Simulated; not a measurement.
Structure (in its standard cell), the end point of a relaxation at fixed volume with the program, DFT PBEsol, scalar-relativistic, plane waves, PAW; the starting structure was generated, so it need not be a known form of this composition:

```cif
data_structure
_symmetry_space_group_name_H-M 'P 1'
_symmetry_Int_Tables_number 1
_cell_length_a 5.3088
_cell_length_b 5.3088
_cell_length_c 6.2016
_cell_angle_alpha 90.000
_cell_angle_beta 90.000
_cell_angle_gamma 120.000
_cell_volume 151.37
loop_
_atom_site_label
_atom_site_type_symbol
_atom_site_fract_x
_atom_site_fract_y
_atom_site_fract_z
_atom_site_occupancy
Th1 Th 0.66667 0.33333 0.75000 1
Th2 Th 0.33333 0.66667 0.25000 1
Sb1 Sb 0.66667 0.33333 0.25000 1
Sb2 Sb 0.33333 0.66667 0.75000 1
```

Question: Predict the [211] zone-axis pattern (100 kV, kinematic, B = 0.5 Å²).

Answer: The spots form a centred rectangular net with both shortest vectors at d = 3.69 Å, 88.2° apart. They are -1 1 1 and 0 -1 1. The pattern has symmetry 2mm. A glide plane extinguishes reflections such as 1 1 -3, 2 -1 -3; reflections such as 0 3 -3, 3 -3 -3, 1 -5 3 are allowed by the space group but vanish because the atoms sit on special positions.

Strongest reflections with d > 1.13 Å, one of each family (|F|² from tabulated Gaussian fits of the electron scattering factors, times a small damping for the curvature of the Ewald sphere):

```json
{"hkl": "1 -2 0", "d (Å)": "2.654", "I (strongest = 100)": "100"}
{"hkl": "1 0 -2", "d (Å)": "2.571", "I (strongest = 100)": "24"}
{"hkl": "2 -4 0", "d (Å)": "1.327", "I (strongest = 100)": "23"}
{"hkl": "2 -2 -2", "d (Å)": "1.847", "I (strongest = 100)": "12"}
{"hkl": "1 -1 -1", "d (Å)": "3.693", "I (strongest = 100)": "6"}
{"hkl": "2 0 -4", "d (Å)": "1.285", "I (strongest = 100)": "5"}
```

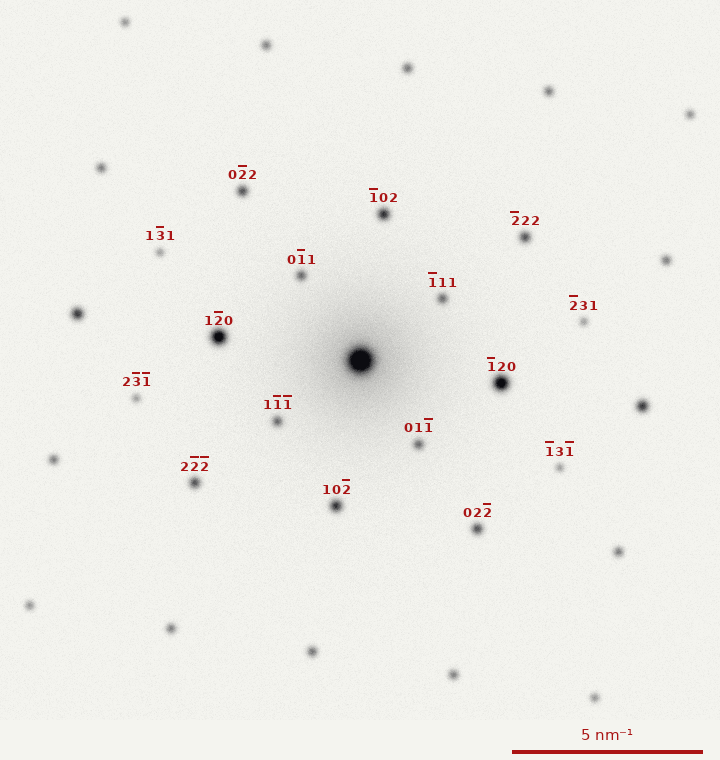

Calculated pattern, seen from the source side with [211] pointing towards the source.

Run time: a run of the PBEsol fixed-volume relaxation behind this (4 atoms in its input) took 16 s of wall time on 4 threads (processor not recorded). Command: `dft run input.yaml --threads 4 --pin off --max-ram 4096MiB --backend cpu --events-out ev --progress --plain --runs-dir out`. The program was a development build.
